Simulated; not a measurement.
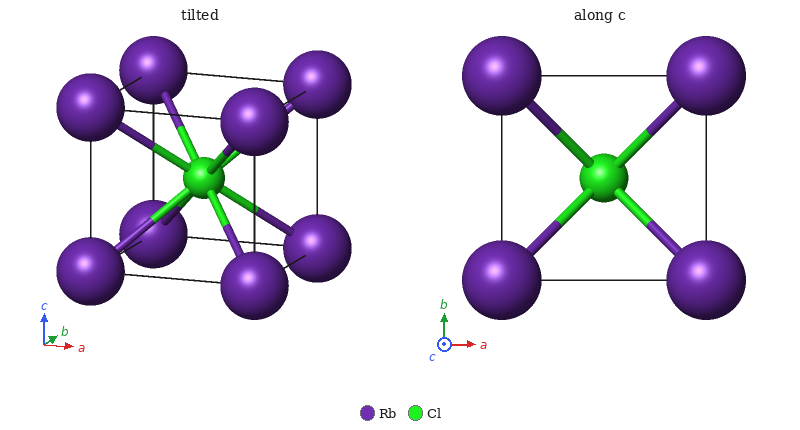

Structure drawing (ball-and-stick), viewed slightly off an axis and along the c axis. The lines enclose the conventional unit cell; boundary atoms appear with their images.

RbCl, space group P4/mmm (No. 123), a = 4.062 Å, b = 4.062 Å, c = 3.893 Å, α = 90.00°, β = 90.00°, γ = 90.00°. The initial geometry was a structure type filled with these elements by a generator (whether the compound takes this form wasn't checked). The cell was then strained or its atoms displaced on purpose. The program was used for an electronic-structure calculation on it.

This one geometry was computed with an electronic-structure code (DFT, plane waves, PAW) at three levels of theory: HSE06, PBE and r2SCAN. It was relaxed with r2SCAN and then strained.

> How does the band gap change with the level of theory?

PBE: a gap of 4.61 eV, indirect; r2SCAN: a gap of 5.37 eV, indirect; HSE06: a gap of 5.93 eV, indirect.

> Collect the results in a table.

| level | cutoff (eV) | k-mesh of the run's cell | gap (eV) | pressure (GPa) |
| --- | --- | --- | --- | --- |
| HSE06 | 420 | 4×4×4 | 5.93 | -0.4 |
| PBE | 420 | 6×6×6 | 4.61 | 0.0 |
| r2SCAN | 500 | 6×6×6 | 5.37 | -1.0 |

Gaps are taken on the k-mesh, the band path or extra points of each run.

Wall time of the runs with 2 atoms in the input: PBE single point, 0.85 s; r2SCAN single point, 1.9 s; HSE06 single point, 11 s. They ran on 4 threads of Arm Neoverse V1. The times give a sense of scale, and aren't a controlled comparison. The hosts were shared with other jobs. The program was a development build.
